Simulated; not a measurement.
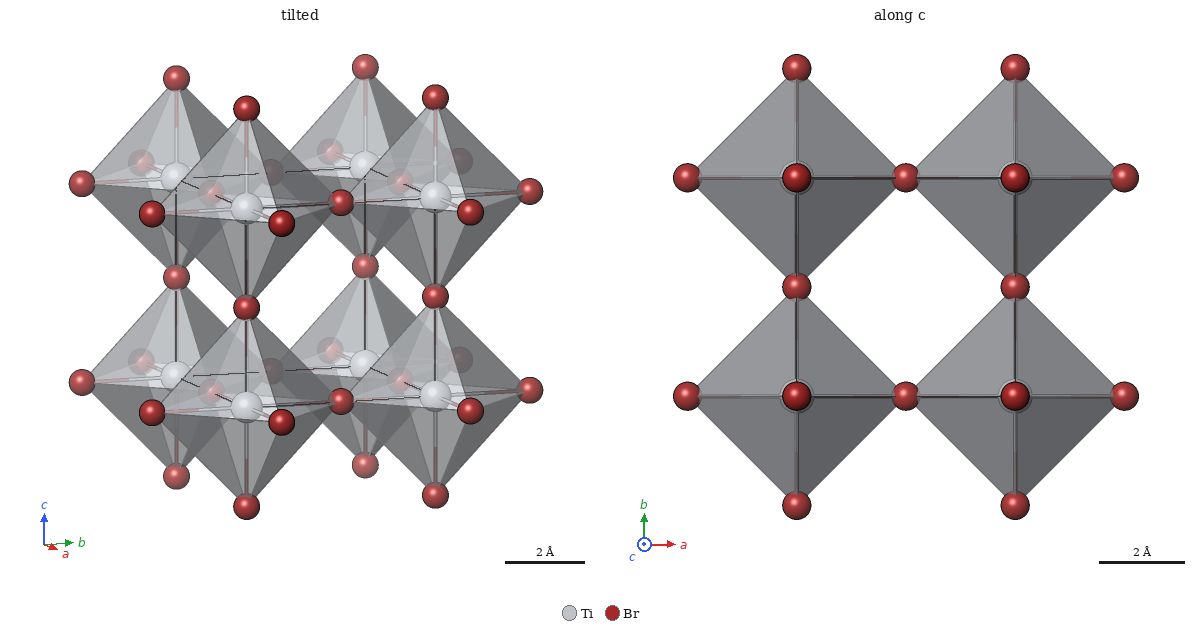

The figure gives a polyhedral picture of the atoms, viewed slightly off an axis and along the c axis. The lines enclose the conventional unit cell; boundary atoms appear with their images. A few atoms beyond the faces are included.

TiBr3, ReO₃ type, space group Pm-3m (No. 221), a = 5.144 Å, b = 5.144 Å, c = 5.144 Å, α = 90.00°, β = 90.00°, γ = 90.00°. Its origin is a structure type filled with these elements by a generator (whether the compound takes this form wasn't checked). The cell was then strained or its atoms displaced on purpose. A calculation with the program used it as input.

This one geometry was computed with an electronic-structure code (DFT, plane waves, PAW) at four levels of theory: PBE, PBEsol, PBE with spin-orbit coupling and LDA.

> Which level gives the highest pressure at this volume, and what does that say about its equilibrium volume?

Highest: PBE (0.0 GPa) and PBE with spin-orbit coupling (0.0 GPa), which points to the largest equilibrium volume. Lowest, with the smallest volume: LDA (-3.5 GPa). Levels within 0.5 GPa of each other can't be told apart.

> How does the band gap change with the level of theory?

All levels give a metal.

> Collect the results in a table.

| level | cutoff (eV) | k-mesh of the run's cell | gap (eV) | pressure (GPa) | absolute moment (μB/atom) |
| --- | --- | --- | --- | --- | --- |
| PBE | 420 | 6×6×6 | metal | 0.0 | 0.28 |
| PBEsol | 420 | 6×6×6 | metal | -2.1 | 0.23 |
| PBE with spin-orbit coupling | 420 | 6×6×6 | metal | 0.0 | 0.28 |
| LDA | 420 | 6×6×6 | metal | -3.5 | 0.22 |

Gaps are taken on the k-mesh or band path of each run.

Wall times with 4 atoms in the input: LDA single point, 5 s; PBE single point, 6.4 s; PBEsol single point, 36 s; PBE single point with spin-orbit coupling, 56 s. They ran on 2 threads of Arm Neoverse V2. Launch command: `dft run input.yaml --threads 2 --pin off --max-ram 2662MiB --backend cpu --events-out ev --progress --plain --runs-dir out`. The times give a sense of scale, and aren't a controlled comparison. The hosts were shared, and the program was a development build.
